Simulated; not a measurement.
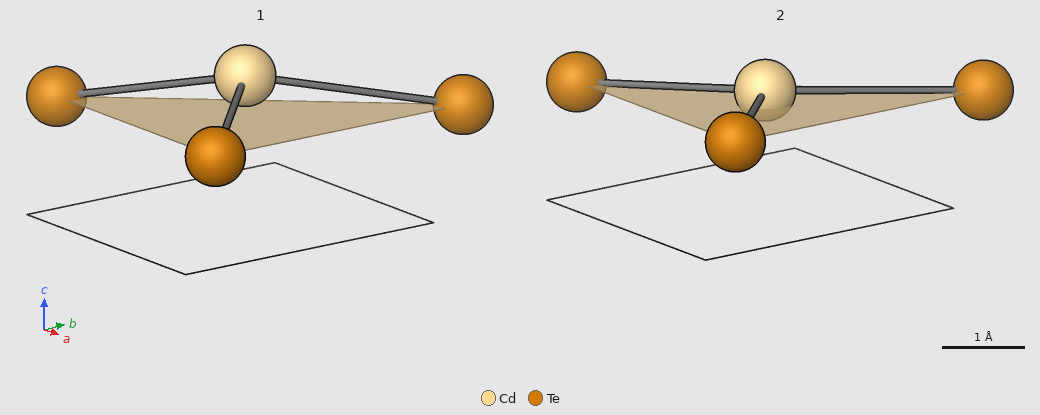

Two geometries of a slab of composition CdTe, drawn at one scale. One is the start of a relaxation, the other its converged end. A polyhedral model of the cell of the calculation, outlined in the plane, without the vacuum, seen slightly off an axis.

Method: DFT PBE+D3(BJ), scalar-relativistic, plane waves, PAW. (plane-wave cutoff 420 eV; k-point mesh 6 × 6 × 1; occupations gaussian; smearing width 0.02 eV; no spin polarisation; atoms relaxed in a fixed cell; force threshold 0.01 eV/Å; at most 40 steps)

**Which of the two is the end point?**

Structure 2 is the relaxed one. Case: biaxial strain +0.070, atoms relaxed. The largest moves relative to the layer's centre, 0.18 Å, are those of Cd and Te atoms. By element the largest moves are Cd 0.18 Å, Te 0.18 Å. The cell stays as it was. Near-neighbour distances that change, for instance: Cd–Te 2.939 → 2.895 Å. Bond angles that change, for instance: Cd–Te–Cd 116.7° → 119.6°, Te–Cd–Te 116.7° → 119.6°. The energy falls by 33.7 meV per cell of the calculation in 3 geometry steps. Largest force component: 0.25 eV/Å at the start, 0.0012 eV/Å at the end. Cost: 57 s on 1 thread of Arm Neoverse V1 (shared host), peak memory 0.65 GiB.
